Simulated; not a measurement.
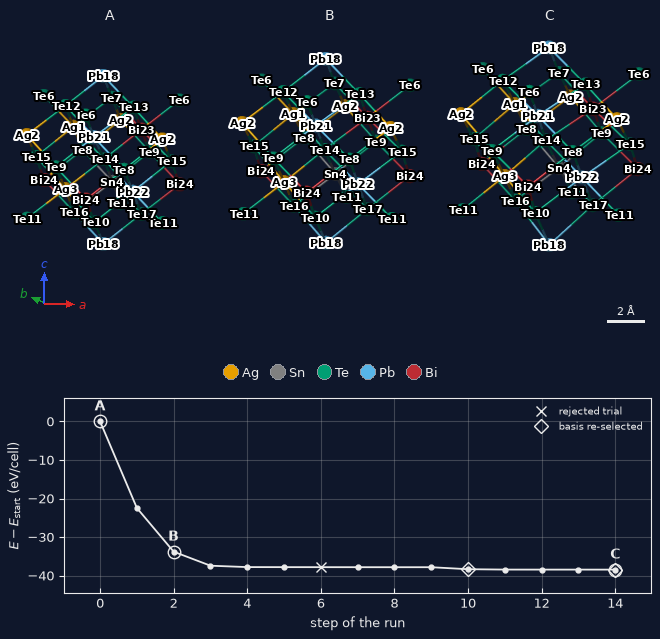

Frames of a relaxation of crystalline Ag$_{3}$Sn$_{2}$Bi$_{2}$Te$_{12}$Pb$_{5}$ (a generated structure, set up in P1) (coarse preliminary run), marked on the history of the run. A ball-and-stick model of the atoms within 5.8 Å of the atom that moves most (axes of the cell of the calculation), seen slightly off an axis.

Case: elements placed on the rock salt lattice at random.

Method: DFT PBEsol, scalar-relativistic, plane waves, PAW. Settings: plane-wave cutoff 420 eV; k-point mesh 2 × 2 × 2; occupations gaussian; smearing width 0.1 eV; mesh shifted by (0.5, 0.5, 0.5); no spin polarisation; cell and atoms relaxed; force threshold 0.04 eV/Å; at most 50 steps.

What happens along the run?

Answer. Over 11 accepted moves (14 points after the start) the energy falls by 38.433 eV per cell of the calculation. Largest force component: 2.9 eV/Å at the start, 0.027 eV/Å at the end. The pressure goes from 68.06 to 0.01 GPa. The line search rejected the trial step at point 6 of the run, counted from 0. The SCF was repeated twice at an unchanged geometry on a basis and grid sized afresh for the cell, which shifted the energy by 0.517 eV per cell of the calculation at most. The atom that moves furthest relative to the cell is Te14 (0.26 Å roughly along [−3 2 1]). By element the largest moves are Te 0.26 Å, Pb 0.21 Å, Sn 0.18 Å, Bi 0.13 Å, Ag 0.07 Å. The drawn cell changes as follows: a 7.583 → 8.724 Å (+15.0 %), b 7.583 → 8.708 Å (+14.8 %), c 9.288 → 10.918 Å (+17.6 %), α 90.0° → 89.9°, β 90.0° → 90.1°, γ 120.0° → 118.9°; the volume changes by +57.0 %. Among the contacts that change: Te16–Pb18 2.690 → 3.305 Å, Te17–Pb22 2.649 → 3.259 Å, Te10–Pb18 2.682 → 3.290 Å, Te17–Pb18 2.662 → 3.262 Å. Bond angles that change, for instance: Te10–Pb18–Te16 90.5° → 77.3°, Te16–Pb18–Te17 90.4° → 81.7°, Te13–Pb18–Te16 179.3° → 170.9°. The space group stays P1 (No. 1). Energy changes below include the shifts from bases selected anew. From step 0 to 2: Te14 moves most (0.14 Å), volume +31.7 %, energy −33.783 eV per cell of the calculation. From step 2 to 14: Pb atoms move most (0.17 Å), volume +19.2 %, energy −4.650 eV per cell of the calculation.

```csv
step,"E − E(0), meV/atom","largest force component, eV/Å","pressure, GPa","volume, Å³/atom",note
0,0.00,2.8697,68.06,19.273,
1,-935.23,1.3555,33.39,22.201,
2,-1407.61,0.6129,13.54,25.384,
3,-1558.96,0.2335,3.43,28.136,
4,-1574.01,0.1251,0.35,29.230,
5,-1574.54,0.0864,-0.18,29.436,
6,-1572.23,0.3485,0.13,29.332,rejected
7,-1575.15,0.0540,-0.10,29.414,
8,-1575.33,0.0566,0.01,29.382,
9,-1575.34,0.0348,0.00,29.380,
10,-1596.89,0.0347,1.56,29.380,"same geometry, new basis"
11,-1600.93,0.0308,0.33,30.065,
12,-1601.14,0.0400,-0.02,30.274,
13,-1601.21,0.0271,0.01,30.257,
14,-1601.37,0.0271,0.01,30.257,"same geometry, new basis"
```

Limits of the set-up: the k-point mesh may be coarse for a cell with partly filled bands.

A run of the PBEsol cell relaxation behind this (24 atoms in its input) took 4 min of wall time on 4 threads of Intel Xeon Platinum 8488C (Sapphire Rapids), with a peak memory of 3.3 GiB. Launch command: `dft run input.yaml --threads 4 --pin off --max-ram 9216MiB --backend cpu --events-out ev --progress --plain --runs-dir out`. The host was shared with other jobs. The program was a development build.
